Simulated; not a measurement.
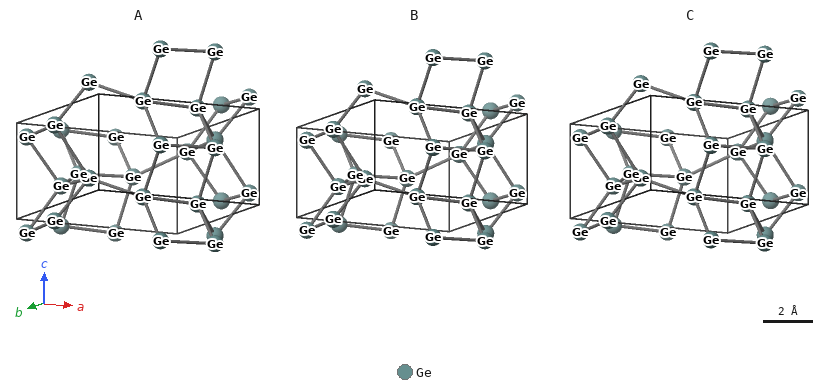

3 geometries from one relaxation of solid Ge (a generated structure, set up in P4_322) (coarse preliminary run), in shuffled order. A ball-and-stick model of the cell of the calculation, seen from a free direction.

Computed with an electronic-structure code, DFT PBE, scalar-relativistic, plane waves, PAW. Set-up: plane-wave cutoff 420 eV; k-point mesh 4 × 4 × 4; occupations gaussian; smearing width 0.1 eV; no spin polarisation; cell and atoms relaxed; force threshold 0.04 eV/Å; at most 70 steps.

Question: Put them in the order of the run, from the start to the converged end.

Answer: B, C, A. They are steps 0, 1, 4, at +149 meV per atom, +15.6 meV per atom relative to the last. The largest moves relative to the cell, 0.030 Å, are those of Ge atoms. The volume changes by +18.3 %, with a = b 7.058 → 7.433 Å (+5.3 %), c 3.774 → 4.024 Å (+6.6 %). Near-neighbour distances that change, for instance: Ge–Ge 2.434 → 2.635 Å, Ge–Ge 2.334 → 2.494 Å, Ge–Ge 2.406 → 2.530 Å, Ge–Ge 2.425 → 2.517 Å. The space group stays P4_322 (No. 95). After 3 accepted moves (4 points after the start) the energy has fallen by 149 meV per atom. The largest force component goes from 1 to 0.027 eV/Å. Pressure: 11.93 GPa at the start and 0.12 GPa at the end. The SCF was repeated once at an unchanged geometry on a basis and grid sized afresh for the cell, which shifted the energy by 1.6 meV per atom at most. The run took 2.6 min on 1 thread of Arm Neoverse V1, on a shared host, peak memory 0.5 GiB.

Limits of the set-up: the k-point mesh may be coarse for a cell with partly filled bands.
